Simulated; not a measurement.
System: C, space group Pmna, 12 atoms in the cell.

```yaml
crystal:
  lattice:
    - [5.02555, 0.00000, 0.00000]
    - [0.00000, 3.94539, 0.00000]
    - [0.00000, 0.00000, 4.73895]
  atoms:
    - { symbol: C, position: [0.36899, 0.00000, 0.00000] }
    - { symbol: C, position: [0.13101, 0.00000, 0.50000] }
    - { symbol: C, position: [0.63101, 0.00000, 0.00000] }
    - { symbol: C, position: [0.86899, 0.00000, 0.50000] }
    - { symbol: C, position: [0.66685, 0.64000, 0.11699] }
    - { symbol: C, position: [0.83315, 0.36000, 0.61699] }
    - { symbol: C, position: [0.83315, 0.64000, 0.38301] }
    - { symbol: C, position: [0.66685, 0.36000, 0.88301] }
    - { symbol: C, position: [0.33315, 0.36000, 0.88301] }
    - { symbol: C, position: [0.16685, 0.64000, 0.38301] }
    - { symbol: C, position: [0.16685, 0.36000, 0.61699] }
    - { symbol: C, position: [0.33315, 0.64000, 0.11699] }
```

DFT PBE, scalar-relativistic, plane waves, PAW, no spin polarisation, 6×8×6 k mesh, Gaussian smearing of 0.02 eV.

Predict the main features of the band structure. The path is Γ–X–S–Y–Γ–Z–U–R–T–Z|X–U|Y–T|S–R.

The material is gapped. The gap along this path is 1.65 eV and indirect, from the valence-band top at Y to the conduction-band bottom at Γ; the smallest direct gap is 2.51 eV, at Γ. The top valence level at Y is a single band, not degenerate (spin aside). The top valence band spans 1.7 eV and the lowest conduction band 2.7 eV. The direct gaps are 3.44 eV at Z, 2.51 eV at Γ and 4.78 eV at R.

The structure is an invented one, so it need not be a known or stable phase.

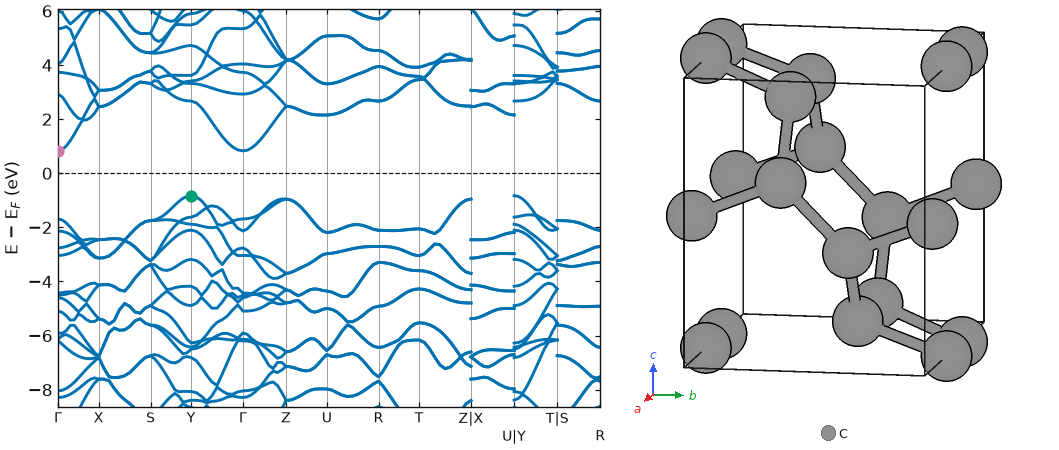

Band structure, beside the structure. Energies are counted from the Fermi level.

Time and hardware: the PBE single point behind this (12 atoms in its input) took 24 s of wall time on one thread of AMD EPYC 9R45 (Zen 5), with a peak memory of 0.75 GiB. Command: `dft run input.yaml --threads 1 --pin off --max-ram 2560MiB --backend cpu --events-out ev --progress --plain --runs-dir out`. The host was shared, so the time is rough. The program was a development build.
